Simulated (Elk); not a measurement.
## Tl: density-of-states calculation

System: Tl (P6₃/mmc, 2 atoms in the cell).
Method: DFT, LDA (Perdew-Wang), all-electron APW+lo, core hole, Dirac cores, scalar-relativistic bands, no spin polarisation (Elk 11.2.3 (patched build)).

The structure was built on a prototype by a generator; it need not be a known phase. It belongs to a series of runs on one base structure; here: hole of 0.5 electron in 4f7/2 of atom 1 (Tl).

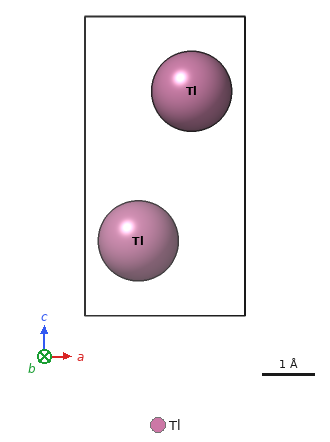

*The input geometry (spheres-only view of the cell of the calculation, along the b axis).*

Input (elk.in):
```
tasks
  0
  10

xctype
  3

rgkmax
  7.0

gmaxvr
  12.0

lmaxapw
  8

lmaxo
  6

lmaxi
  3

nrmtscf
  1.5

nempty
  10

epspot
  1e-06

epsengy
  1e-05

maxscl
  120

lradstp
  4

swidth
  0.003

sppath
  './'

avec
  6.71618217065 0.00000000000 0.00000000000
  -3.35809108532 5.81638437622 0.00000000000
  0.00000000000 0.00000000000 10.88021511645

atoms
  2
  'Tl_h1.in'
  1
  0.333333333000 0.666666667000 0.250000000000   0.000 0.000 0.000
  'Tl.in'
  1
  0.666666667000 0.333333333000 0.750000000000   0.000 0.000 0.000

ngridk
  8 8 5

wplot
  150 100 1
  -0.45 0.75
```

Species file Tl.in:
```
 'Tl'                                       : spsymb
 'thallium'                                 : spname
  -81.0000                                  : spzn
   372567.9643                              : spmass
  0.222222E-06    3.0800    52.0168    700    : rminsp, rmt, rmaxsp, nrmt
  23                                        : nstsp
   1   0   1   2.00000  T                   : nsp, lsp, ksp, occsp, spcore
   2   0   1   2.00000  T
   2   1   1   2.00000  T
   2   1   2   4.00000  T
   3   0   1   2.00000  T
   3   1   1   2.00000  T
   3   1   2   4.00000  T
   3   2   2   4.00000  T
   3   2   3   6.00000  T
   4   0   1   2.00000  T
   4   1   1   2.00000  T
   4   1   2   4.00000  T
   4   2   2   4.00000  T
   4   2   3   6.00000  T
   4   3   3   6.00000  T
   4   3   4   8.00000  T
   5   0   1   2.00000  T
   5   1   1   2.00000  F
   5   1   2   4.00000  F
   5   2   2   4.00000  F
   5   2   3   6.00000  F
   6   0   1   2.00000  F
   6   1   1   1.00000  F
   1                                        : apword
    0.1500   0  F                           : apwe0, apwdm, apwve
   0                                        : nlx
   5                                        : nlorb
   0   2                                    : lorbl, lorbord
    0.1500   0  F                           : lorbe0, lorbdm, lorbve
    0.1500   1  F
   1   2                                    : lorbl, lorbord
    0.1500   0  F                           : lorbe0, lorbdm, lorbve
    0.1500   1  F
   2   2                                    : lorbl, lorbord
    0.1500   0  F                           : lorbe0, lorbdm, lorbve
    0.1500   1  F
   1   2                                    : lorbl, lorbord
    0.1500   0  F                           : lorbe0, lorbdm, lorbve
   -2.5798   0  T
   2   2                                    : lorbl, lorbord
    0.1500   0  F                           : lorbe0, lorbdm, lorbve
   -0.5217   0  T
```

Run as:
```bash
OMP_NUM_THREADS=1 elk
```

Standard output:
```
┌─────────────────────────────────┐
│ Elk code version 11.2.3 started │
└─────────────────────────────────┘

┌──────────────────┐
│ Current task : 0 │
└──────────────────┘

Info(findsymcrys): atomic basis shift (lattice) :
  0.6666666670      0.3333333330      0.7500000000
See GEOMETRY.OUT for new atomic positions

┌───────────────────┐
│ Current task : 10 │
└───────────────────┘

Info(writedos):
 Total density of states written to TDOS.OUT

 Partial density of states written to PDOS_Sss_Aaaaa.OUT
 for all species and atoms

 Spin-quantisation axis :    0.000000000       0.000000000       1.000000000

 Eigenvalues of a random matrix symmetrised with the site
 symmetries in the Yₗₘ basis written to ELMIREP.OUT for all
 species and atoms. Degenerate eigenvalues correspond to
 irreducible representations of each site symmetry group

 Interstitial density of states written to IDOS.OUT

 Fermi energy is at zero in plots

 DOS units are states/Hartree/unit cell

┌──────────────────┐
│ Elk code stopped │
└──────────────────┘
```

INFO.OUT (set-up, first and last loops):
```
┌─────────────────────────┐
│ Elk code version 11.2.3 │
└─────────────────────────┘

All units are atomic (Hartree, Bohr, etc.)

┌─────────────────────────────────────────────────┐
│ Ground-state run starting from atomic densities │
└─────────────────────────────────────────────────┘

Lattice vectors :
   6.716182171       0.000000000       0.000000000
  -3.358091085       5.816384376       0.000000000
   0.000000000       0.000000000       10.88021512

Reciprocal lattice vectors :
  0.9355293152      0.5401281020      -0.000000000
   0.000000000       1.080256204       0.000000000
   0.000000000      -0.000000000      0.5774872316

Unit cell volume      :    425.0236031
Brillouin zone volume :   0.5836151489

Muffin-tin inner radius fraction :   0.1000000000E-01

Nuclei treated as point charges

Species : 1 (Tl_h1)
 parameters loaded from : Tl_h1.in
 name : thallium
 nuclear charge    :   -81.00000000
 electronic charge :    81.00000000
 atomic mass :    372567.9643
 muffin-tin radius :    3.080000000
 number of radial points in muffin-tin :   1049
 inner part over the whole radius :   0.9749591808E-02
 number on inner part of muffin-tin    :    761
 approximate nuclear radius :   0.1043008296E-03
 number of mesh points to nuclear radius :    409
 atomic positions (lattice), magnetic fields (Cartesian) :
  1 :   0.00000000  0.00000000  0.00000000    0.00000000  0.00000000  0.00000000

Species : 2 (Tl)
 parameters loaded from : Tl.in
 name : thallium
 nuclear charge    :   -81.00000000
 electronic charge :    81.00000000
 atomic mass :    372567.9643
 muffin-tin radius :    3.080000000
 number of radial points in muffin-tin :   1049
 inner part over the whole radius :   0.9749591808E-02
 number on inner part of muffin-tin    :    761
 approximate nuclear radius :   0.1043008296E-03
 number of mesh points to nuclear radius :    409
 atomic positions (lattice), magnetic fields (Cartesian) :
  1 :   0.33333333  0.66666667  0.50000000    0.00000000  0.00000000  0.00000000

Total number of atoms per unit cell :    2
Total muffin-tin volume :    244.7770827
 ratio of muffin-tin to unit cell volume :   0.5759140925

Spin treatment :
 spin-unpolarised

Number of Bravais lattice symmetries :   24
Number of crystal symmetries         :   12
Crystal has no inversion symmetry
Complex Hermitian eigensolver will be used

k-point grid :      8     8     5
k-point offset :    0.000000000       0.000000000       0.000000000
k-point set is reduced with full crystal symmetry group
Total number of k-points :       45

Muffin-tin radius times maximum |G+k| :    7.000000000
 using average radius
Maximum |G+k| for APW functions       :    2.272727273
Maximum (1/2)|G+k|²                   :    2.582644628
Maximum |G| for potential and density :    12.00000000
Constant for pseudocharge density :    9
 order of it for each species :   16  16
 order of it for pair densities of each species (exact exchange by exxq0 0: 16) :   10  10
Radial integration step length :    4

G-vector grid sizes :     27    27    42
Number of G-vectors :    12407

Maximum angular momentum used for
 APW functions            :    8
 outer part of muffin-tin :    6
 inner part of muffin-tin :    3

Total nuclear charge    :   -162.0000000
Total core charge       :    123.5000000
Total valence charge    :    38.50000000
Total excess charge     :    0.000000000
Total electronic charge :    162.0000000

Effective Wigner radius, rₛ :   0.8555980937

Number of empty states         :     20
Total number of valence states :     40
Total number of core states    :    124

Third-order local-orbitals added for an l without core states : T
Total number of local-orbitals :     34

Exchange-correlation functional :      3     0     0
 Perdew-Wang/Ceperley-Alder, Phys. Rev. B 45, 13244 (1992)
 gradient requirement :    0
 local density approximation (LDA)

Smearing type :    3
 Fermi-Dirac
Smearing width :   0.3000000000E-02
Effective electronic temperature (K) :    947.3250744

Mixing type :    3
 Broyden mixing, J. Phys. A: Math. Gen. 17, L317 (1984)

Kohn-Sham potential initialised from atomic data

┌──────────────────────────────┐
│ Self-consistent loop started │
└──────────────────────────────┘

┌─────────────────┐
│ Loop number : 1 │
└─────────────────┘

Energies :
 Fermi                       :     0.25333304360083E-01
 sum of occupied eigenvalues :     -25083.478099204
 electron kinetic            :      46981.137787523
 core electron kinetic       :      46510.956254797
 Coulomb                     :     -86793.513109592
 Coulomb potential           :     -71080.762081822
 nuclear-nuclear             :     -3175.3577327598
 electron-nuclear            :     -96215.049374436
 Hartree                     :      12596.893997604
 Madelung                    :     -51253.132068682
 xc potential                :     -983.85380490481
 exchange                    :     -723.86844151780
 correlation                 :     -16.994830052505
 electron entropic           :    -0.12922422126467E-02
 total energy                :     -40553.239885882

Charges :
 core                        :    123.5000000
 valence                     :    38.50000000
 interstitial                :    2.047878163
 muffin-tins (core leakage)
  species : 1 (Tl_h1)
   atom 1                    :    79.88618304     (  0.4033574449E-05)
  species : 2 (Tl)
   atom 1                    :    80.06593880     (  0.5730785759E-05)
 total in muffin-tins        :    159.9521218
 total calculated charge     :    161.9991783
 total charge                :    162.0000000
 error                       :   0.8216727419E-03

┌─────────────────┐
│ Loop number : 2 │
└─────────────────┘

Energies :
 Fermi                       :     0.26282650629797E-01
 sum of occupied eigenvalues :     -25083.474323892
 electron kinetic            :      46980.784830027
 core electron kinetic       :      46510.754565110
 Coulomb                     :     -86793.677921255
 Coulomb potential           :     -71080.676875725
 nuclear-nuclear             :     -3175.3577327598
 electron-nuclear            :     -96215.456529731
 Hartree                     :      12597.136341236
 Madelung                    :     -51253.339483393
 xc potential                :     -983.58227819430
 exchange                    :     -723.87470916109
 correlation                 :     -16.994964563343
 electron entropic           :    -0.12925200366268E-02
 total energy                :     -40553.764057473

Charges :
 core                        :    123.5000000
 valence                     :    38.50000000
 interstitial                :    2.047142355
 muffin-tins (core leakage)
  species : 1 (Tl_h1)
   atom 1                    :    79.88703921     (  0.4027709167E-05)
  species : 2 (Tl)
   atom 1                    :    80.06581844     (  0.5723585630E-05)
 total in muffin-tins        :    159.9528576
 total calculated charge     :    161.9991790
 total charge                :    162.0000000
 error                       :   0.8209913101E-03

RMS change in Kohn-Sham potential (target) :   0.6932683867E-01 (  0.1000000000E-05)
Absolute change in total energy (target)   :   0.5241715902     (  0.1000000000E-04)

[... loops left out ...]

┌──────────────────┐
│ Loop number : 17 │
└──────────────────┘

Energies :
 Fermi                       :     0.13987290625864
 sum of occupied eigenvalues :     -25071.669926595
 electron kinetic            :      46988.854181150
 core electron kinetic       :      46514.464044992
 Coulomb                     :     -86800.733711139
 Coulomb potential           :     -71076.511785200
 nuclear-nuclear             :     -3175.3577327598
 electron-nuclear            :     -96233.183211041
 Hartree                     :      12607.807232662
 Madelung                    :     -51262.477818539
 xc potential                :     -984.01232254508
 exchange                    :     -724.14720950834
 correlation                 :     -17.001239842540
 electron entropic           :    -0.12870747071838E-02
 total energy                :     -40553.029266415

Charges :
 core                        :    123.5000000
 valence                     :    38.50000000
 interstitial                :    2.018935368
 muffin-tins (core leakage)
  species : 1 (Tl_h1)
   atom 1                    :    79.91846740     (  0.3753626437E-05)
  species : 2 (Tl)
   atom 1                    :    80.06259723     (  0.5377635354E-05)
 total in muffin-tins        :    159.9810646
 total calculated charge     :    161.9992103
 total charge                :    162.0000000
 error                       :   0.7896508182E-03

RMS change in Kohn-Sham potential (target) :   0.8511511401E-08 (  0.1000000000E-05)
Absolute change in total energy (target)   :   0.2541324648E-05 (  0.1000000000E-04)

Convergence targets achieved

┌──────────────────┐
│ Loop number : 18 │
└──────────────────┘

Energies :
 Fermi                       :     0.13987290543004
 sum of occupied eigenvalues :     -25071.669926715
 electron kinetic            :      46988.854181009
 core electron kinetic       :      46514.464044907
 Coulomb                     :     -86800.733711150
 Coulomb potential           :     -71076.511785284
 nuclear-nuclear             :     -3175.3577327598
 electron-nuclear            :     -96233.183211047
 Hartree                     :      12607.807232657
 Madelung                    :     -51262.477818508
 xc potential                :     -984.01232243986
 exchange                    :     -724.14720950833
 correlation                 :     -17.001239842529
 electron entropic           :    -0.12870747107193E-02
 total energy                :     -40553.029266566

Charges :
 core                        :    123.5000000
 valence                     :    38.50000000
 interstitial                :    2.018935371
 muffin-tins (core leakage)
  species : 1 (Tl_h1)
   atom 1                    :    79.91846740     (  0.3753629031E-05)
  species : 2 (Tl)
   atom 1                    :    80.06259723     (  0.5377636349E-05)
 total in muffin-tins        :    159.9810646
 total calculated charge     :    161.9992103
 total charge                :    162.0000000
 error                       :   0.7896508170E-03

┌──────────────────────────────┐
│ Self-consistent loop stopped │
└──────────────────────────────┘

Wrote STATE.OUT
```

File EVALCORE.OUT:
```
Species :    1 (Tl_h1), atom :    1
 n =  1, l =  0, k =  1 :   -3139.348488
 n =  2, l =  0, k =  1 :   -558.6221791
 n =  2, l =  1, k =  1 :   -536.3118810
 n =  2, l =  1, k =  2 :   -460.4694482
 n =  3, l =  0, k =  1 :   -133.4163047
 n =  3, l =  1, k =  1 :   -123.3491384
 n =  3, l =  1, k =  2 :   -106.4914199
 n =  3, l =  2, k =  2 :   -89.84985533
 n =  3, l =  2, k =  3 :   -86.24810667
 n =  4, l =  0, k =  1 :   -29.79560472
 n =  4, l =  1, k =  1 :   -25.46127191
 n =  4, l =  1, k =  2 :   -21.33789307
 n =  4, l =  2, k =  2 :   -14.25680867
 n =  4, l =  2, k =  3 :   -13.48556608
 n =  4, l =  3, k =  3 :   -4.333699828
 n =  4, l =  3, k =  4 :   -4.161881420
 n =  5, l =  0, k =  1 :   -4.693233027

Species :    2 (Tl), atom :    1
 n =  1, l =  0, k =  1 :   -3139.001834
 n =  2, l =  0, k =  1 :   -558.2497903
 n =  2, l =  1, k =  1 :   -535.9460242
 n =  2, l =  1, k =  2 :   -460.0989886
 n =  3, l =  0, k =  1 :   -133.0047756
 n =  3, l =  1, k =  1 :   -122.9397090
 n =  3, l =  1, k =  2 :   -106.0803150
 n =  3, l =  2, k =  2 :   -89.44273781
 n =  3, l =  2, k =  3 :   -85.83996190
 n =  4, l =  0, k =  1 :   -29.43371212
 n =  4, l =  1, k =  1 :   -25.10089768
 n =  4, l =  1, k =  2 :   -20.99222593
 n =  4, l =  2, k =  2 :   -13.91430738
 n =  4, l =  2, k =  3 :   -13.14773701
 n =  4, l =  3, k =  3 :   -3.998712135
 n =  4, l =  3, k =  4 :   -3.829400429
 n =  5, l =  0, k =  1 :   -4.514484871
```

File LINENGY.OUT:
```
Species : 1 (Tl_h1), atom : 1
 APW functions :
  l = 0, energy derivative = 0 :   0.1500000000
  l = 1, energy derivative = 0 :   0.1500000000
  l = 2, energy derivative = 0 :   0.1500000000
  l = 3, energy derivative = 0 :   0.1500000000
  l = 4, energy derivative = 0 :   0.1500000000
  l = 5, energy derivative = 0 :   0.1500000000
  l = 6, energy derivative = 0 :   0.1500000000
  l = 7, energy derivative = 0 :   0.1500000000
  l = 8, energy derivative = 0 :   0.1500000000
 local-orbital functions :
  l.o. = 1, l = 0, energy derivative = 0 :   0.1500000000
  l.o. = 1, l = 0, energy derivative = 1 :   0.1500000000
  l.o. = 2, l = 1, energy derivative = 0 :   0.1500000000
  l.o. = 2, l = 1, energy derivative = 1 :   0.1500000000
  l.o. = 3, l = 2, energy derivative = 0 :   0.1500000000
  l.o. = 3, l = 2, energy derivative = 1 :   0.1500000000
  l.o. = 4, l = 1, energy derivative = 0 :   0.1500000000
  l.o. = 4, l = 1, energy derivative = 0 :   -2.644187598
  l.o. = 5, l = 2, energy derivative = 0 :   0.1500000000
  l.o. = 5, l = 2, energy derivative = 0 :  -0.3719725644

Species : 2 (Tl), atom : 1
 APW functions :
  l = 0, energy derivative = 0 :   0.1500000000
  l = 1, energy derivative = 0 :   0.1500000000
  l = 2, energy derivative = 0 :   0.1500000000
  l = 3, energy derivative = 0 :   0.1500000000
  l = 4, energy derivative = 0 :   0.1500000000
  l = 5, energy derivative = 0 :   0.1500000000
  l = 6, energy derivative = 0 :   0.1500000000
  l = 7, energy derivative = 0 :   0.1500000000
  l = 8, energy derivative = 0 :   0.1500000000
 local-orbital functions :
  l.o. = 1, l = 0, energy derivative = 0 :   0.1500000000
  l.o. = 1, l = 0, energy derivative = 1 :   0.1500000000
  l.o. = 2, l = 1, energy derivative = 0 :   0.1500000000
  l.o. = 2, l = 1, energy derivative = 1 :   0.1500000000
  l.o. = 3, l = 2, energy derivative = 0 :   0.1500000000
  l.o. = 3, l = 2, energy derivative = 1 :   0.1500000000
  l.o. = 4, l = 1, energy derivative = 0 :   0.1500000000
  l.o. = 4, l = 1, energy derivative = 0 :   -2.492480794
  l.o. = 5, l = 2, energy derivative = 0 :   0.1500000000
  l.o. = 5, l = 2, energy derivative = 0 :  -0.2668476171
```

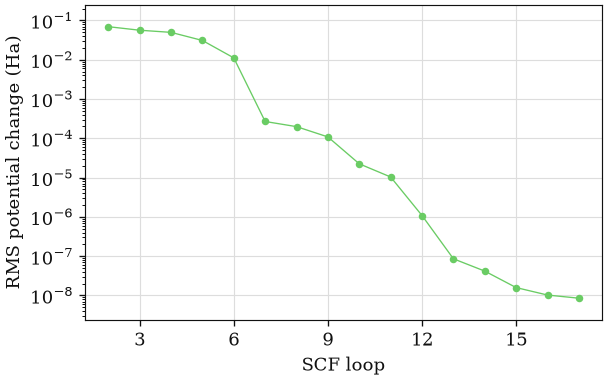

*Convergence of the self-consistent field: RMS potential change against the SCF loop.*

The residual falls at every step.

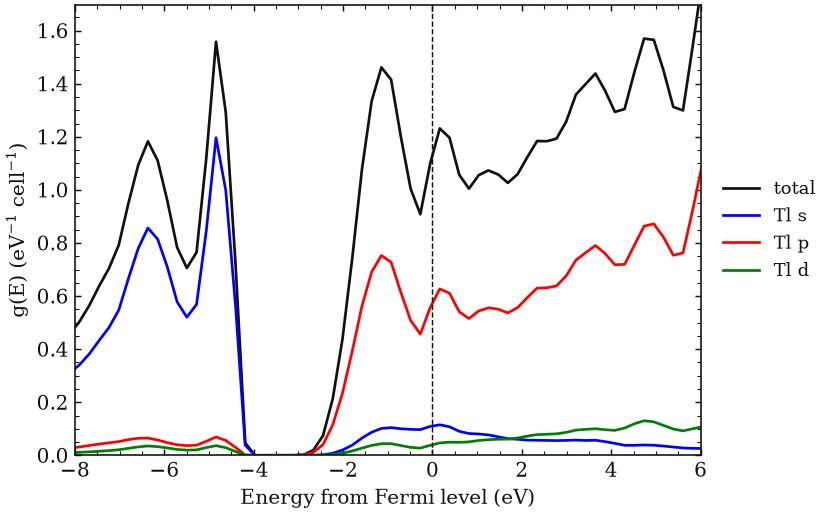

*Density of states (resolved by atom and angular momentum inside the muffin-tin spheres), with energies from the Fermi level.*

Summary:

```tsv
quantity	value
outcome	converged
space group (tolerance 0.01 Å)	P6₃/mmc (194)
total energy	−40553.029267 hartree
Fermi energy	0.139873 hartree
hardware	1 thread of Arm Neoverse V2, 24 GiB of memory available, shared host
wall time	21 s
peak memory	0.06 GiB
```

Spin–orbit coupling is left out, which matters for Tl.
